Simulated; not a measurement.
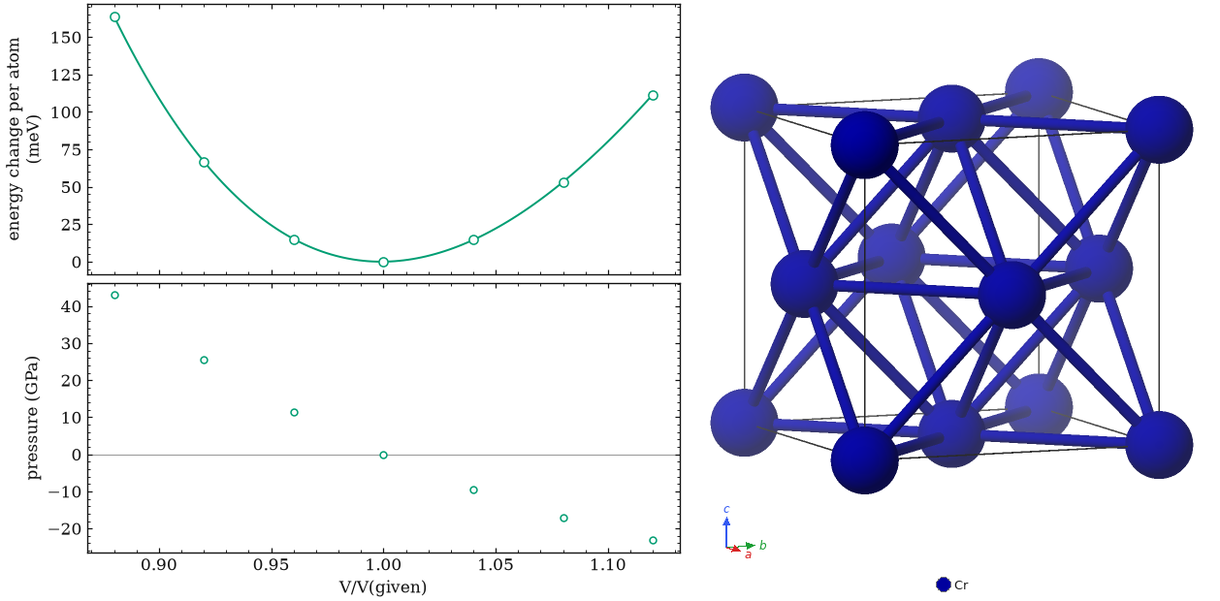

Plotted: energy change per atom and pressure against V/V(given) for Cr, space group Fm-3m (No. 225). The conventional cell is drawn beside the plot.

Cell as given: a = 2.530 Å, b = 2.530 Å, c = 2.530 Å, α = 60.00°, β = 60.00°, γ = 60.00°; 1 atom.

Method: plane-wave DFT, scalar-relativistic PAW made under PBE with cores redone for the functional, no dispersion; the given relaxed cell is scaled uniformly, energy at zero smearing counts from the unscaled cell, pressure at the given Fermi-Dirac smearing is positive in compression. Level: PBEsol, spin-polarised. The state reached is without moments.

wave cutoff 420 eV; smearing width 0.05 eV; k mesh 17×17×17.

V(given) is 11.46 Å³/atom.

**How stiff is the solid, and where is its volume at rest?**

A third-order Birch–Murnaghan fit gives V0 = 11.45 Å³/atom, B0 = 260 GPa and B′ = 4.2.

**Read off the course of the pressure.**

It falls from 42.93 GPa at V/V(given) 0.88 to −23.21 GPa at 1.12, and changes sign near 1.00.

Keep in mind: search for a lower magnetic state is off.

The computed values:

```csv
V/V(given),energy change per atom (meV),pressure (GPa)
0.88,164,42.93
0.92,67,25.57
0.96,15,11.43
1.00,0,-0.08
1.04,15,-9.43
1.08,53,-17.04
1.12,112,-23.21
```

Time and hardware: 7 timed runs behind this (PBEsol equation of state) took 2 to 2.9 s of wall time each (median 2.4 s), on 2 threads of Arm Neoverse V2. Launch command: `dft run input.yaml --threads 2 --pin off --max-ram 5120MiB --backend cpu --events-out ev --progress --plain --runs-dir out`. The hosts were shared with other jobs. The program was a development build.
